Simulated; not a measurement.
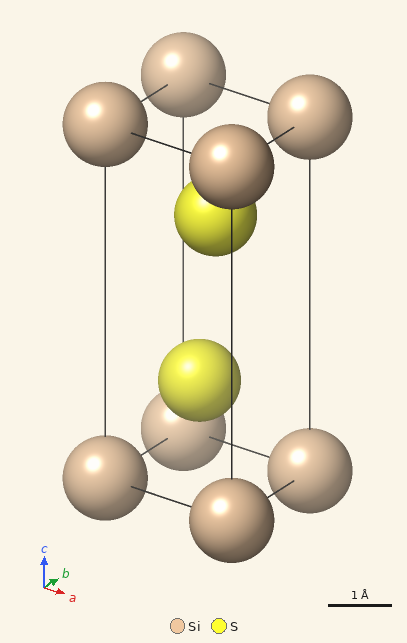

Crystal structure, spheres-only style, seen slightly off an axis. The edges of the conventional unit cell are marked.

SiS2, cadmium iodide (CdI₂, 1T) type, space group P-3m1 (No. 164), a = 3.309 Å, b = 3.309 Å, c = 5.867 Å, α = 90.00°, β = 90.00°, γ = 120.00°. The structure comes from a structure type filled with these elements by a generator (whether the compound takes this form wasn't checked). The cell was then strained or its atoms displaced on purpose. It was run through an electronic-structure code as a DFT input.

This one geometry was computed with an electronic-structure code (DFT, plane waves, PAW) at three levels of theory: r2SCAN, PBE and HSE06.

**Which level gives the highest pressure at this volume, and what does that say about its equilibrium volume?**

Highest: PBE (1.1 GPa), which points to the largest equilibrium volume. Lowest, with the smallest volume: HSE06 (-2.0 GPa). Levels within 0.5 GPa of each other can't be told apart.

**How does the band gap change with the level of theory?**

PBE: a gap of 1.37 eV, indirect; r2SCAN: a gap of 1.72 eV, indirect; HSE06: a gap of 2.26 eV, indirect.

**Collect the results in a table.**

| level | cutoff (eV) | k-mesh of the run's cell | gap (eV) | pressure (GPa) |
| --- | --- | --- | --- | --- |
| r2SCAN | 500 | 12×12×4 | 1.72 | -0.7 |
| PBE | 420 | 12×12×4 | 1.37 | 1.1 |
| HSE06 | 420 | 6×6×4 | 2.26 | -2.0 |

Gaps are taken on the k-mesh or band path of each run.

Wall time of the runs with 3 atoms in the input: PBE single point, 0.99 s; r2SCAN single point, 2.5 s; HSE06 single point, 25 s. They ran on 4 threads of Arm Neoverse V1. Launch command: `dft run input.yaml --threads 4 --pin off --max-ram 3686MiB --backend cpu --events-out ev --progress --plain --runs-dir out`. Each time covers all that its run computed. The hosts were shared, so the times are rough. The program was a development build.
